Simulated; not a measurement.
This input was run:

```
crystal:
  lattice:
    - [0.0, 3.776991, 0.0]
    - [3.776991, 0.0, 0.0]
    - [1.888495, 1.888495, -6.670892]
  atoms:
    - { symbol: Zn, position: [0.0, 0.0, 0.0] }
    - { symbol: Sr, position: [0.336, 0.336, 0.328] }
    - { symbol: Sr, position: [0.664, 0.664, 0.672] }
    - { symbol: "N", position: [0.1455, 0.1455, 0.709] }
    - { symbol: "N", position: [0.8545, 0.8545, 0.291] }
  symmetry: { tolerance: 0.0003 }
kpoints:
  mp_grid: { grid: [7, 7, 7], shift: [0, 0, 0] }
  band_path:
    path:
      - [0.0, 0.0, 0.0]
      - [0.5, 0.5, 0.5]
      - [0.5, 0.5, 0.25]
      - [0.0, 0.5, 0.0]
      - [0.0, 0.0, 0.0]
      - [0.0, 0.0, -0.5]
      - [0.0, 0.45992864, -0.27003568]
      - [0.0, 0.54007136, 0.27003568]
      - [0.0, 0.0, 0.0]
      - [0.5, 0.5, 0.5]
      - [0.45992864, 0.54007136, 0.5]
    npoints: 6
magnetization:
  spin_polarized: false
scf:
  occupations: { method: fermi_dirac }
  lower_state_search: "off"
  max_iter: 200
hamiltonian:
  pseudopotentials: { kind: paw }
  xc: r2scan
basis:
  ecutwfc: 500
  fft_grid_basis: typed
output:
  forces: true
  stress: true
  eigenvalues: true
  bader: true
  populations: true
  elf: true
  write_potential: true
  volumetric_format: npy
  dos:
    e_range: [-12, 8]
    de: 0.05
    projected: { site_lists: { "N": ["N"], Sr: [Sr], Zn: [Zn] } }
checkpoint:
  read: saved_state
```

What does the calculation give for the electronic structure? The path is Γ–X–P–N–Γ–M–S–S0–Γ–X–R.

The bands leave a gap. The gap along this path is 0.84 eV and direct: both edges lie at Γ. Two bands meet at the valence-band top at Γ: it is doubly degenerate (spin aside). The top valence band spans 1.1 eV and the lowest conduction band 1.6 eV. The direct gaps are 2.13 eV at N, 2.38 eV at P and 1.87 eV at X.

The structure was built from a prototype or by substitution, so it need not be a known phase. The atoms aren't at rest in this cell (largest force 1.5 eV/Å), so the relaxed material can differ.

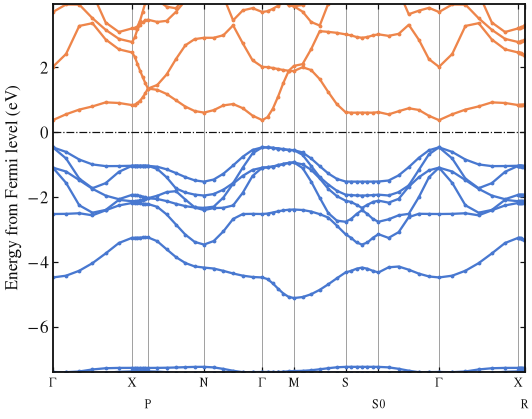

Band structure. Energies are counted from the Fermi level. The path runs straight from each named point to the next. The path has few k points, so lines between them are rough.

The calculation behind this (5 atoms in its input) needed 38 s on one thread (processor not recorded). The program was a development build.
